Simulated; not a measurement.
System: fluorite-type SnI₂, space group Fm-3m (No. 225), 3 atoms in the primitive cell, relaxed with r2SCAN; unstrained, cubic a = 7.829 Å. The cell is sheared in the xy plane (engineering strain), and the atoms are relaxed again with r2SCAN. Points keep the names of the unstrained cell; those that the strain makes unlike carry their directions on the cubic axes x, y, z. Method: HSE06, built-in PAW set, no spin polarisation, no spin-orbit coupling, 4×4×4 k mesh, 420 eV cutoff.

At 0 % the lowest conduction levels at the points plotted lie 2.42 eV (Γ), 2.47 eV (X [100]/[010]), 3.69 eV (L [1−1−1]/[1−11]) and 3.69 eV (L [11−1]/[111]) above the valence top at X [100]/[010].

### How does each level move from −4.82 % to +1.5 %?

Γ goes from 2.34 through a maximum of 2.42 eV near 0 % to 2.39 eV, X [100]/[010] stays within 0.01 eV, L [1−1−1]/[1−11] goes from 3.53 through a maximum of 3.69 eV near 0 % to 3.67 eV and L [11−1]/[111] goes from 3.65 through a maximum of 3.69 eV near 0 % to 3.63 eV. Unstrained, the L points are equivalent. At −4.82 % the lowest conduction level is 3.53 eV at L [1−1−1]/[1−11] and 3.65 eV at L [11−1]/[111] above the valence top, a splitting of 0.12 eV, or 25 meV for each 1 % of strain on average.

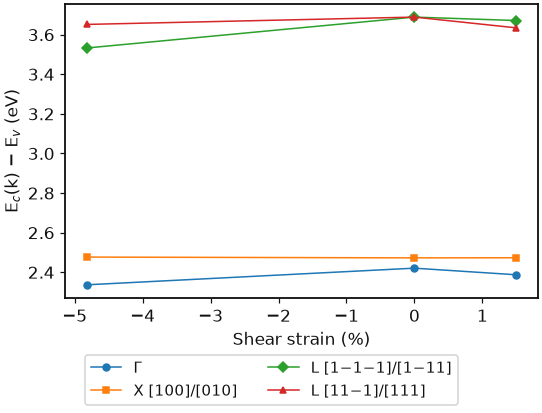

Lowest conduction level at each named k point, counted from the valence-band top at X [100]/[010].

| strain | Γ (eV) | X [100]/[010] (eV) | L [1−1−1]/[1−11] (eV) | L [11−1]/[111] (eV) |
| --- | --- | --- | --- | --- |
| −4.82 % | 2.34 | 2.48 | 3.53 | 3.65 |
| 0 % | 2.42 | 2.47 | 3.69 | 3.69 |
| +1.5 % | 2.39 | 2.47 | 3.67 | 3.63 |

The smallest gap over all k points computed is 2.14, 2.13 and 2.13 eV in turn; it lies up to 0.29 eV under the lowest value plotted. Spin-orbit coupling is left out, which matters for I and Sn. The k mesh is thin for exact exchange. The PAW data sets were made with another functional. The cell was built by a generator and needn't be a form met in nature.

Run times: 3 timed runs behind this (HSE06 single point; inputs of 3 atoms) took 45 to 57 s of wall time each, on 4 threads of Arm Neoverse V1 (where recorded). Some hosts were shared with other jobs. The program was a development build.
